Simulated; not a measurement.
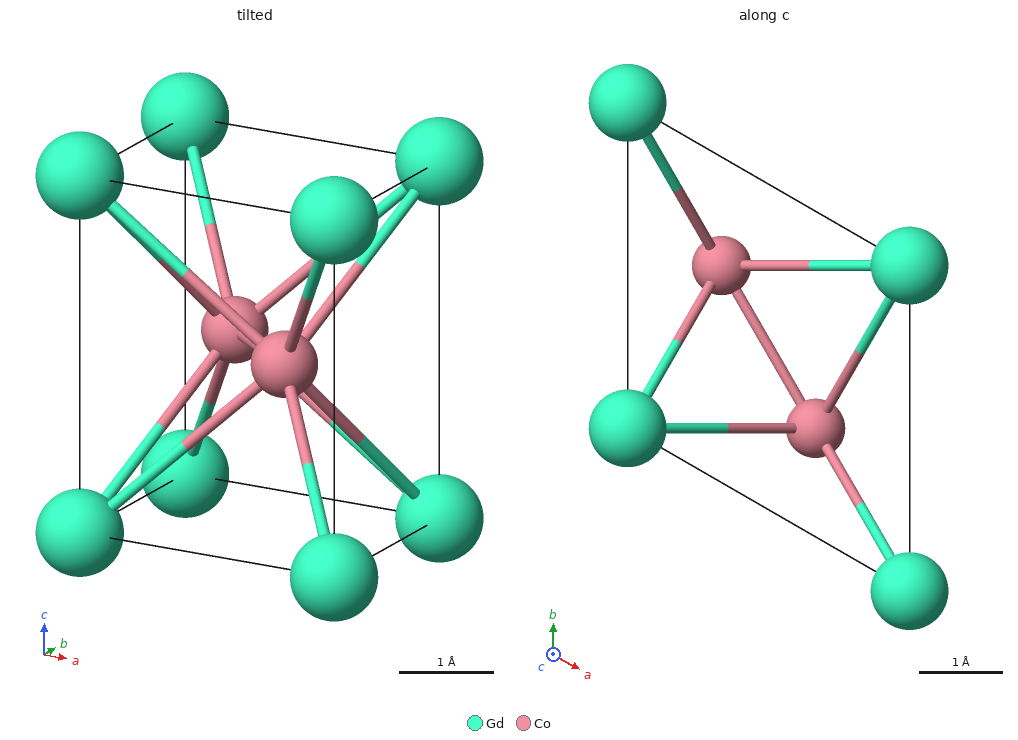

Shown here is a ball-and-stick view of the crystal, taken slightly off an axis and along the c axis. One conventional unit cell is framed, with atoms on its boundary repeated. Cell: a = 3.97 Å, b = 3.97 Å, c = 3.88 Å, α = 90.00°, β = 90.00°, γ = 120.00°.

The structure is a generated cell, made by putting these elements into a known structure type (the compound may or may not exist in this form); no relaxation was done. The program was used for an electronic-structure calculation on it.

**Summary of the structure:**

Chemical formula GdCo₂. Its lattice is primitive hexagonal, its space group P6/mmm (No. 191). The structure type is AlB₂ type. The cell comprises 1 formula unit: 1 Gd, 2 Co. Each Gd has twelve Co at about 3.0 Å. About every Co there are six Gd and three Co (about 3.0 Å to Gd, 2.3 Å to Co). The bonds build a three-dimensional framework.

Method used: unnamed code, DFT, PAW plane waves, PBE+U. It ran with a basis cut at 420 eV, k-points about 0.36 Å⁻¹ apart, Fermi-Dirac smearing of 0.1 eV, U_eff = 1.79 eV on Co d, U_eff = 4.20 eV on Gd f, collinear spins.

**Which atoms carry magnetic moments in this run, and how do they order?**

The state reached is ferrimagnetic. Sizes: Gd 7.2 μB and Co 1.5 μB; net moment 9.7 μB in the run's cell of 6 atoms.

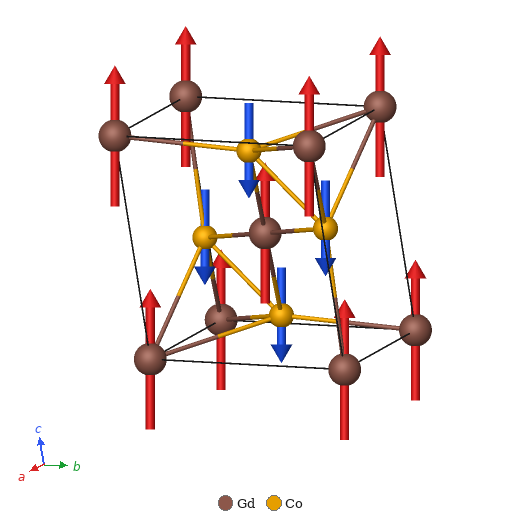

Site moments above 0.25 μB as arrows, small induced ones on non-metal atoms left out (red along the largest or up, blue against, purple across). The run's cell of 6 atoms is drawn, so axes and origin can differ from the first picture.

**What is the band gap, if any?**

No gap: in this calculation bands cross the Fermi level.

**Predict the Bader charges.**

Gd +1.41 e; Co -0.71 e.

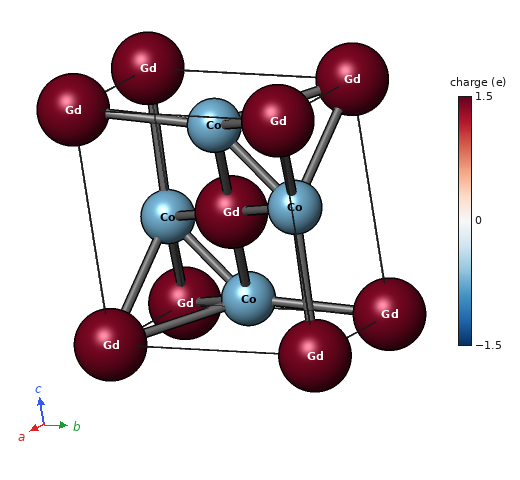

The atoms coloured by those charges. The run's cell of 6 atoms is drawn, so axes and origin can differ from the first picture.

**Are forces and stress small enough to call this relaxed?**

No. The largest force is 0.01 eV/Å. The pressure is 2.4 GPa, so the cell would expand. The stress isn't hydrostatic: its largest component is 6.0 GPa in size.

The run behind this (6 atoms in its input) needed 7.6 min on one thread (processor not recorded). The program was a development build.
